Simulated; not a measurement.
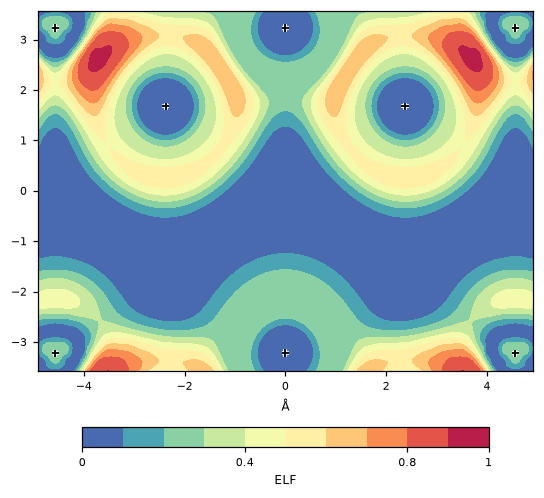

The electron localisation function on a plane through atoms (crosses mark nuclei in the plane).

The calculation used DFT, r2SCAN, plane waves, PAW.

Candidates:
A. MgS, a = 5.46 Å, b = 5.46 Å, c = 5.46 Å, α = 90.00°, β = 90.00°, γ = 90.00°. Space group Fm-3m; started from the rocksalt prototype, which need not be the ambient phase; changed on purpose from its base cell (hydrostatic strain +5.0%); computed pressure about −9 GPa in this cell.
B. AlIn3Sb4, a = 4.57 Å, b = 9.13 Å, c = 6.45 Å, α = 90.00°, β = 90.00°, γ = 90.00°. Space group Pmm2; started from the ordered alloy on zincblende lattice prototype, which need not be the ambient phase.
C. HfTe2 (slab), a = 3.97 Å, b = 3.97 Å, c = 31.35 Å, α = 90.00°, β = 90.00°, γ = 120.00°. Started from the 1T monolayer prototype, which need not be the ambient phase; changed on purpose from its base cell (hydrostatic strain -1.5%).

Which system is this?

Answer. Candidate B: AlIn3Sb4 on the (100) plane of the conventional cell, which holds Al, Sb and In. Al–Sb (2.68 Å): the ELF peaks at about 0.90 between the atoms; localised, covalent bonding. In–Sb (2.85 Å): the ELF peaks at about 0.70 between the atoms.

Timing: 3 timed runs behind this (r2SCAN single point; inputs of 2 to 8 atoms) took 1.4 to 44 s of wall time each, on 4 threads of Arm Neoverse V1 or Arm Neoverse V2. Launch command of the longest: `dft run input.yaml --threads 4 --pin off --max-ram 6451MiB --backend cpu --events-out ev --progress --plain --runs-dir out`. The hosts were shared with other jobs. The program was a development build.
